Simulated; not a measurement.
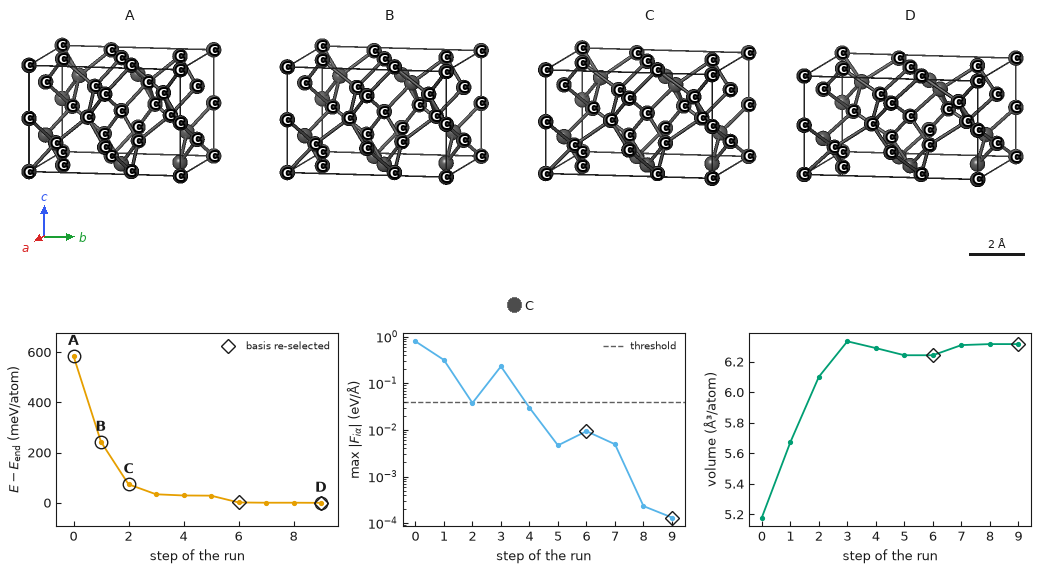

Frames of a relaxation of solid C (a generated structure, set up in I4_1/acd) (coarse preliminary run), marked on the history of the run. The picture is a ball-and-stick view of the conventional cell (2 times the calculation's cell), seen slightly off an axis. Lengths and directions refer to the drawn axes.

Computed with an electronic-structure code, DFT PBE, scalar-relativistic, plane waves, PAW. Settings: plane-wave cutoff 420 eV; k-point mesh 6 × 6 × 6; occupations gaussian; smearing width 0.1 eV; no spin polarisation; cell and atoms relaxed; force threshold 0.04 eV/Å; at most 70 steps.

### Describe the path.

Over 7 accepted moves (9 points after the start) the energy falls by 585 meV per atom. Largest force component: 0.8 eV/Å at the start, 0.00013 eV/Å at the end. Pressure: 104.12 GPa at the start and 0.03 GPa at the end. At 2 points the geometry stayed and the basis and grid were re-selected for the new cell (energy shift of 27.1 meV per atom at most each time). The largest moves relative to the cell, 0.014 Å, are those of C atoms. Cell: a = b 5.645 → 6.473 Å (+14.7 %), c 3.901 → 3.617 Å (−7.3 %). Volume +21.9 %. Some distances before and after: C–C 1.541 → 1.657 Å, C–C 1.510 → 1.589 Å. Among the angles between lasting bonds that change: C–C–C 80.5° → 69.4°, C–C–C 99.5° → 110.6°, C–C–C 90.5° → 100.2°. The space group stays I4_1/acd (No. 142). Energy changes below include the shifts from bases selected anew. From step 0 to 1: C atoms move most (0.02 Å), volume +9.5 %, energy −342 meV per atom. From step 1 to 2: volume +7.6 %, energy −169 meV per atom. From step 2 to 9: C atoms move most (0.02 Å), volume +3.5 %, energy −73.8 meV per atom.

```json
{"step": "0", "E − E(0), meV/atom": "0.00", "largest force component, eV/Å": "0.7958", "pressure, GPa": "104.12", "volume, Å³/atom": "5.179", "note": ""}
{"step": "1", "E − E(0), meV/atom": "-342.10", "largest force component, eV/Å": "0.3169", "pressure, GPa": "51.04", "volume, Å³/atom": "5.673", "note": ""}
{"step": "2", "E − E(0), meV/atom": "-511.01", "largest force component, eV/Å": "0.0378", "pressure, GPa": "16.39", "volume, Å³/atom": "6.101", "note": ""}
{"step": "3", "E − E(0), meV/atom": "-550.75", "largest force component, eV/Å": "0.2308", "pressure, GPa": "-0.57", "volume, Å³/atom": "6.334", "note": ""}
{"step": "4", "E − E(0), meV/atom": "-555.46", "largest force component, eV/Å": "0.0300", "pressure, GPa": "-1.65", "volume, Å³/atom": "6.289", "note": ""}
{"step": "5", "E − E(0), meV/atom": "-556.22", "largest force component, eV/Å": "0.0047", "pressure, GPa": "-0.09", "volume, Å³/atom": "6.243", "note": ""}
{"step": "6", "E − E(0), meV/atom": "-583.28", "largest force component, eV/Å": "0.0094", "pressure, GPa": "4.38", "volume, Å³/atom": "6.243", "note": "same geometry, new basis"}
{"step": "7", "E − E(0), meV/atom": "-584.37", "largest force component, eV/Å": "0.0049", "pressure, GPa": "0.32", "volume, Å³/atom": "6.309", "note": ""}
{"step": "8", "E − E(0), meV/atom": "-584.33", "largest force component, eV/Å": "0.0002", "pressure, GPa": "0.00", "volume, Å³/atom": "6.316", "note": ""}
{"step": "9", "E − E(0), meV/atom": "-584.82", "largest force component, eV/Å": "0.0001", "pressure, GPa": "0.03", "volume, Å³/atom": "6.316", "note": "same geometry, new basis"}
```

Run time: the PBE cell relaxation behind this (12 atoms in its input) took 38 s of wall time on one thread of Arm Neoverse V2, with a peak memory of 0.36 GiB. Command: `dft run input.yaml --threads 1 --pin off --max-ram 2560MiB --backend cpu --events-out ev --progress --plain --runs-dir out`. The host was shared, and the program was a development build.
